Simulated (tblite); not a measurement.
Run report: LaSb, single-point calculation

LaSb (P6₃mc, 8 atoms in the cell), computed with GFN2-xTB tight binding on a periodic cluster of cells at the zone centre (tblite 0.8.0).

The structure was built on a prototype by a generator. The run did not end well. The geometry comes from this level: r2SCAN.

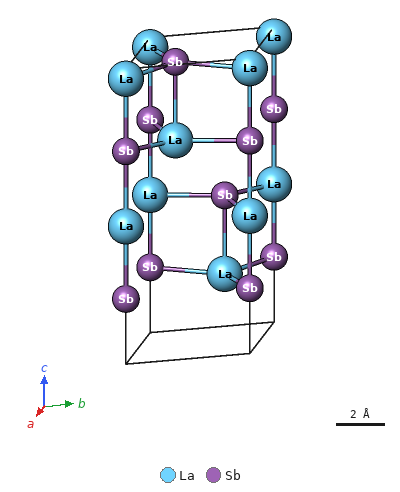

The input geometry (ball-and-stick view of the cell of the calculation, seen slightly off an axis). An atom can appear more than once, as a periodic image.

Input file:
```python
import json
from ase import Atoms
from ase.build import make_supercell
from ase.units import Bohr, GPa, Hartree
from tblite.interface import Calculator

atoms = Atoms(['La', 'La', 'La', 'La', 'Sb', 'Sb', 'Sb', 'Sb'],
              cell=[[5.48790568, 0.0, 0.0], [-2.74395284, 4.75266573, 0.0], [0.0, 0.0, 12.72080149]],
              scaled_positions=[[0.0, 0.0, -0.03322988], [0.333333333, 0.666666667, 0.210779617], [0.0, 0.0, 0.46677012], [0.666666667, 0.333333333, 0.710779617], [0.0, 0.0, 0.220948713], [0.333333333, 0.666666667, 0.47650155], [0.0, 0.0, 0.720948713], [0.666666667, 0.333333333, 0.97650155]],
              pbc=True)
cluster = make_supercell(atoms, [[2, 0, 0], [0, 2, 0], [0, 0, 1]])
calc = Calculator('GFN2-xTB', cluster.numbers, cluster.positions / Bohr, lattice=cluster.cell[:] / Bohr, periodic=cluster.pbc)
calc.set('temperature', 0.02 / Hartree)
calc.set('max-iter', 150)
res = calc.singlepoint()
levels = res.get('orbital-energies') * Hartree
nv = round(res.get('orbital-occupations').sum() / 2)
cells = len(cluster) // len(atoms)
out = {'energy_per_cell': res.get('energy') * Hartree / cells, 'homo': levels[nv - 1], 'lumo': levels[nv],
       'stress': (-res.get('virial') * Hartree / cluster.get_volume() / GPa).tolist(), 'charges': res.get('charges')[:len(atoms)].tolist(), 'electrons': 2 * nv / cells}
json.dump(out, open('results.json', 'w'))
for key, value in out.items():
    print(key, value)
```

Command:
```bash
python run.py
```

Log:
```
------------------------------------------------------------
  cycle        total energy    energy error   density error
------------------------------------------------------------
      1     -31.50596326715  -3.1619857E+01   9.2361199E-01
      2     -19.55342128753   1.1952542E+01   1.6144284E+00
      3     -46.49137705479  -2.6937956E+01   1.0731503E+00
      4     -49.68010446551  -3.1887274E+00   1.0461505E+00
      5     -48.57587277512   1.1042317E+00   1.0214903E+00
      6     -48.34454468621   2.3132809E-01   9.2617901E-01
      7     -54.14147126597  -5.7969266E+00   6.5628547E-01
      8     -54.37452083168  -2.3304957E-01   6.4649418E-01
      9     -56.11134211199  -1.7368213E+00   5.0992296E-01
     10     -54.57537262132   1.5359695E+00   6.8701364E-01
     11     -54.57327320832   2.0994130E-03   6.8730961E-01
     12      16.08183950007   7.0655113E+01   1.1194272E+00
     13     -57.42418773795  -7.3506027E+01   1.9860018E-01
     14     -57.46390739831  -3.9719660E-02   1.9335585E-01
     15     -57.39519765822   6.8709740E-02   1.8593750E-01
     16     -57.36272814800   3.2469510E-02   2.1095132E-01
     17     -57.19835808729   1.6437006E-01   1.9598329E-01
     18     -57.19428432290   4.0737644E-03   2.0081216E-01
     19     -57.19154333333   2.7409896E-03   2.0128748E-01
     20     -57.19196246405  -4.1913072E-04   2.0356690E-01
     21     -57.20934439361  -1.7381930E-02   1.9176045E-01
     22     -57.18936252008   1.9981874E-02   1.8480630E-01
     23     -57.18932200061   4.0519475E-05   1.8632464E-01
     24     -57.14382465020   4.5497350E-02   1.8956091E-01
     25     -57.13054773695   1.3276913E-02   1.7798162E-01
     26     -57.21845906938  -8.7911332E-02   1.6110529E-01
     27     -57.22654610133  -8.0870320E-03   1.5984843E-01
     28     -57.18706885121   3.9477250E-02   1.6777734E-01
     29     -57.18133584543   5.7330058E-03   1.6824257E-01
     30     -57.14817217750   3.3163668E-02   1.7100457E-01
     31     -57.17685330637  -2.8681129E-02   1.6695386E-01
     32     -57.17139036438   5.4629420E-03   1.6731181E-01
     33     -57.18904808931  -1.7657725E-02   1.6416535E-01
     34     -57.17647905687   1.2569032E-02   1.6580411E-01
     35     -57.16696407475   9.5149821E-03   1.6823155E-01
     36     -57.18698675801  -2.0022683E-02   1.6596846E-01
     37     -57.26026346720  -7.3276709E-02   1.5454891E-01
     38     -57.27894156260  -1.8678095E-02   1.5173227E-01
     39     -57.21517655931   6.3765003E-02   1.6220878E-01
     40     -57.21748090383  -2.3043445E-03   1.6366265E-01
     41     -57.25611896879  -3.8638065E-02   1.5792717E-01
     42     -57.22657353407   2.9545435E-02   1.6356715E-01
     43     -57.22533336542   1.2401687E-03   1.6425333E-01
     44     -57.23264496322  -7.3115978E-03   1.6312131E-01
     45     -57.22850105522   4.1439080E-03   1.6376338E-01
     46     -57.21098465578   1.7516399E-02   1.6734541E-01
     47     -57.20942589441   1.5587614E-03   1.6755935E-01
     48     -57.16458597858   4.4839916E-02   1.7576105E-01
     49     -57.13748862916   2.7097349E-02   1.8135736E-01
     50     -57.14077785352  -3.2892244E-03   1.8119754E-01
     51     -57.11711094197   2.3666912E-02   1.8592833E-01
     52     -57.14477560872  -2.7664667E-02   1.8160640E-01
     53     -57.17429769680  -2.9522088E-02   1.7780736E-01
     54     -57.27913428983  -1.0483659E-01   1.6111936E-01
     55     -57.30150206441  -2.2367775E-02   1.5732148E-01
     56     -57.29889355162   2.6085128E-03   1.5788058E-01
     57     -57.30973130017  -1.0837749E-02   1.5606901E-01
     58     -57.31312851389  -3.3972137E-03   1.5721088E-01
     59     -57.33318506497  -2.0056551E-02   1.5576463E-01
     60     -57.36595046839  -3.2765403E-02   1.4846739E-01
     61     -57.38322740015  -1.7276932E-02   1.4507081E-01
     62     -57.38336275861  -1.3535846E-04   1.4496697E-01
     63     -57.42468718741  -4.1324429E-02   1.4096309E-01
     64     -57.51221548952  -8.7528302E-02   1.2394033E-01
     65     -57.51212979422   8.5695290E-05   1.2492153E-01
     66     -57.53592260935  -2.3792815E-02   1.1973605E-01
     67     -57.53060830557   5.3143038E-03   1.2220279E-01
     68     -57.52476686908   5.8414365E-03   1.2348441E-01
     69     -57.51777641754   6.9904515E-03   1.2414724E-01
     70     -57.53156817585  -1.3791758E-02   1.2041215E-01
     71     -57.56288827418  -3.1320098E-02   1.1591303E-01
     72     -57.60300840835  -4.0120134E-02   1.1122995E-01
     73     -57.61697356654  -1.3965158E-02   1.0853652E-01
     74     -57.64081254925  -2.3838983E-02   1.0390440E-01
     75     -57.71251562438  -7.1703075E-02   9.0374709E-02
     76     -57.70792012243   4.5955019E-03   9.1517596E-02
     77     -57.71164532030  -3.7251979E-03   9.0775362E-02
     78     -57.71643618803  -4.7908677E-03   8.9519639E-02
     79     -57.74436786870  -2.7931681E-02   8.3713636E-02
     80     -57.76462409127  -2.0256223E-02   8.1242484E-02
     81     -57.76777032467  -3.1462334E-03   7.8390347E-02
     82     -57.77532760579  -7.5572811E-03   7.5599606E-02
     83     -57.78745089158  -1.2123286E-02   7.2777690E-02
     84     -57.79070461723  -3.2537256E-03   7.2302645E-02
     85     -57.78973990608   9.6471114E-04   7.2444576E-02
     86     -57.81084192549  -2.1102019E-02   6.5202698E-02
     87     -57.83609822929  -2.5256304E-02   5.3979696E-02
     88     -57.83664864785  -5.5041856E-04   5.3981646E-02
     89     -57.83822331546  -1.5746676E-03   5.2940675E-02
     90     -57.85137082672  -1.3147511E-02   4.7557009E-02
     91     -57.85924353221  -7.8727055E-03   4.3500199E-02
     92     -57.86017378972  -9.3025751E-04   4.3302513E-02
     93     -57.86484748503  -4.6736953E-03   4.1109947E-02
     94     -57.87333712494  -8.4896399E-03   3.7137329E-02
     95     -57.87322056804   1.1655690E-04   3.7195678E-02
     96     -57.87327425302  -5.3684977E-05   3.7025364E-02
     97     -57.87452396539  -1.2497124E-03   3.6484477E-02
     98     -57.87614411826  -1.6201529E-03   3.5855573E-02
     99     -57.87596309325   1.8102501E-04   3.5906959E-02
    100     -57.87961132245  -3.6482292E-03   3.2495552E-02
    101     -57.88567549848  -6.0641760E-03   2.9877963E-02
    102     -57.88370871569   1.9667828E-03   3.0972566E-02
    103     -57.88456728340  -8.5856772E-04   3.0634869E-02
    104     -57.88310071910   1.4665643E-03   3.1330304E-02
    105     -57.88705663687  -3.9559178E-03   2.9027318E-02
    106     -57.89237851058  -5.3218737E-03   2.4849260E-02
    107     -57.89406122686  -1.6827163E-03   2.3773627E-02
    108     -57.90178776684  -7.7265400E-03   1.9583112E-02
    109     -57.90374465680  -1.9568900E-03   1.7679983E-02
    110     -57.90400867573  -2.6401893E-04   1.7763725E-02
    111     -57.90473403398  -7.2535825E-04   1.5599432E-02
    112     -57.90526908920  -5.3505523E-04   1.5378944E-02
    113     -57.90529619350  -2.7104296E-05   1.5490199E-02
    114     -57.90535631978  -6.0126279E-05   1.5712887E-02
    115     -57.90527124395   8.5075826E-05   1.5739648E-02
    116     -57.90451505473   7.5618922E-04   1.4682855E-02
    117     -57.90450494437   1.0110357E-05   1.4890790E-02
    118     -57.90592283070  -1.4178863E-03   1.3729620E-02
    119     -57.90786410309  -1.9412724E-03   1.1170697E-02
    120     -57.90771100786   1.5309523E-04   1.1540301E-02
    121     -57.90901323276  -1.3022249E-03   1.0181661E-02
    122     -57.90929401289  -2.8078012E-04   9.8683440E-03
    123     -57.90932605893  -3.2046043E-05   9.8298012E-03
    124     -57.90842519959   9.0085934E-04   1.2534249E-02
    125     -57.90853188738  -1.0668779E-04   1.2179883E-02
    126     -57.90858026926  -4.8381888E-05   1.2009769E-02
    127     -57.90921681588  -6.3654661E-04   1.1123874E-02
    128     -57.90983960254  -6.2278666E-04   9.2707297E-03
    129     -57.90967162024   1.6798230E-04   9.7082012E-03
    130     -57.90986537522  -1.9375498E-04   1.0612971E-02
    131     -57.90998557112  -1.2019590E-04   1.0261131E-02
    132     -57.90989093034   9.4640782E-05   1.0012960E-02
    133     -57.91036684884  -4.7591850E-04   8.9955346E-03
    134     -57.91001054930   3.5629954E-04   1.0206895E-02
    135     -57.91000131279   9.2365119E-06   1.0289104E-02
    136     -57.91010548069  -1.0416790E-04   1.0034721E-02
    137     -57.91007283906   3.2641630E-05   9.9397662E-03
    138     -57.91004743421   2.5404851E-05   1.0930642E-02
    139     -57.91031647605  -2.6904184E-04   9.3061642E-03
    140     -57.91009204592   2.2443013E-04   9.6468176E-03
    141     -57.91009497711  -2.9311982E-06   9.5069718E-03
    142     -57.91009859484  -3.6177235E-06   9.3598010E-03
    143     -57.91011367621  -1.5081371E-05   9.5280554E-03
    144     -57.91013724793  -2.3571721E-05   9.4042020E-03
    145     -57.91046665743  -3.2940950E-04   8.5943016E-03
    146     -57.91037564923   9.1008200E-05   8.7105924E-03
    147     -57.91033287328   4.2775955E-05   9.5033544E-03
    148     -57.91043420732  -1.0133404E-04   9.2739645E-03
    149     -57.91043212354   2.0837786E-06   8.9608286E-03
    150     -57.91044649191  -1.4368365E-05   9.2390517E-03
------------------------------------------------------------

 total:                                   4.161 sec
tblite.exceptions.TBLiteRuntimeError: SCF not converged in 150 cycles
```

What the run reported:

```json
{"quantity": "outcome", "value": "not converged"}
{"quantity": "space group (tolerance 0.01 Å)", "value": "P6₃mc (186)"}
{"quantity": "hardware", "value": "1 thread of Arm Neoverse V1, 24 GiB of memory available, shared host"}
{"quantity": "wall time", "value": "4.9 s"}
{"quantity": "peak memory", "value": "0.1 GiB"}
```

What went wrong:

The run did not converge. Its last values are not results.
